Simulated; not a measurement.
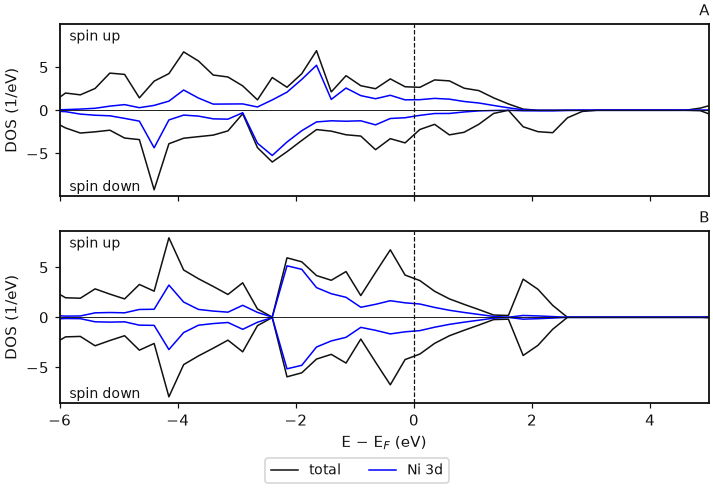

Spin-resolved densities of states of FeNi2S4, space group P-3m1 (No. 164), 7 atoms in the cell, a structure borrowed from another compound, cell charge −1 e, in two magnetic states on the same cell (spin down negative; each from its own Fermi level; a run without spin polarisation is drawn as two equal halves). Computed with an electronic-structure code: DFT with r2SCAN, PAW plane waves, spin-polarised, 8×8×2 k mesh, 500 eV cutoff, Fermi-Dirac smearing of 0.1 eV.

Question: Which panel is which state: non-magnetic and ferrimagnetic?

Answer: A is ferrimagnetic (net moment 0.7 μB, local moments 4.7 μB in all, metal); B is non-magnetic (metal). Unequal spin channels mark a net moment; equal ones mean that moments cancel or are absent.

Question: Which of these states is lowest in energy?

Answer: The ferrimagnetic one; the non-magnetic state lies 29 meV an atom higher. Other orders weren't compared here.

The structure was built from a prototype or by substitution, so it need not be a known phase. The cell carries a charge of -1 e on a uniform background.

Run times: of two timed runs behind this (inputs of 7 atoms), the shorter took 97 s of wall time and the longer 7.7 min, on one thread (processor not recorded). The program was a development build.
